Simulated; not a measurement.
```yaml
crystal:
  lattice:
    - [4.37464, 0.00000, 0.00000]
    - [-2.18732, 3.78855, 0.00000]
    - [0.00000, 0.00000, 2.56101]
  atoms:
    - { symbol: Ti, position: [0.00000, 0.00000, 0.00000] }
    - { symbol: Si, position: [0.33333, 0.66667, 0.50000] }
    - { symbol: Si, position: [0.66667, 0.33333, 0.50000] }
```

Space group P6/mmm; a generated structure, not necessarily the stable one.

Computed with Kohn-Sham DFT of a periodic cell, HSE06 form with a typed share of exact exchange, built-in PAW.

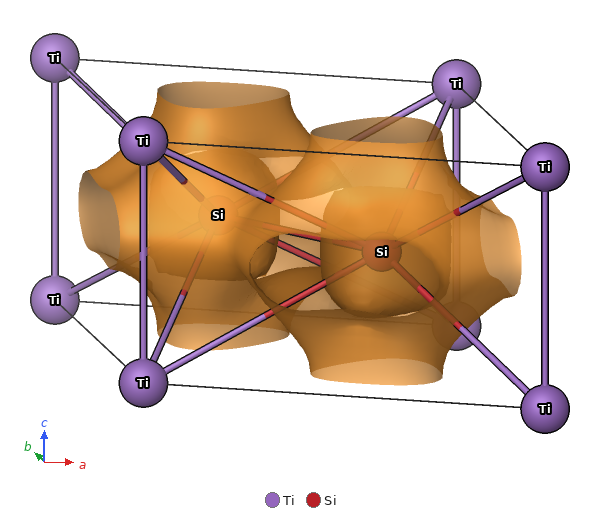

TiSi2. Isosurface of the ELF at 0.55 (orange), seen slightly off an axis. Only the valence region is drawn (cores and ρ < 0.01 e/Å³ removed). Sticks mark near contacts.

### What do the ELF domains correspond to?

The surface consists of one network that runs through the whole crystal, counted in one cell of 3 atoms. Regions shared between cells count once. Profiles from the grid: Si–Si (2.53 Å): the ELF peaks at about 0.65 between the atoms. Ti–Ti (2.56 Å): the ELF is about 0.30 at the midpoint.

### Does the calculation give a band gap?

It has no gap at the Fermi level in this calculation.

A run of the calculation behind this (3 atoms in its input) took 11 s of wall time on 2 threads of Arm Neoverse V1, with a peak memory of 0.71 GiB. Command: `dft run input.yaml --threads 2 --pin off --max-ram 5632MiB --backend cpu --events-out ev --progress --plain --runs-dir out`. The host was shared with other jobs. The program was a development build.
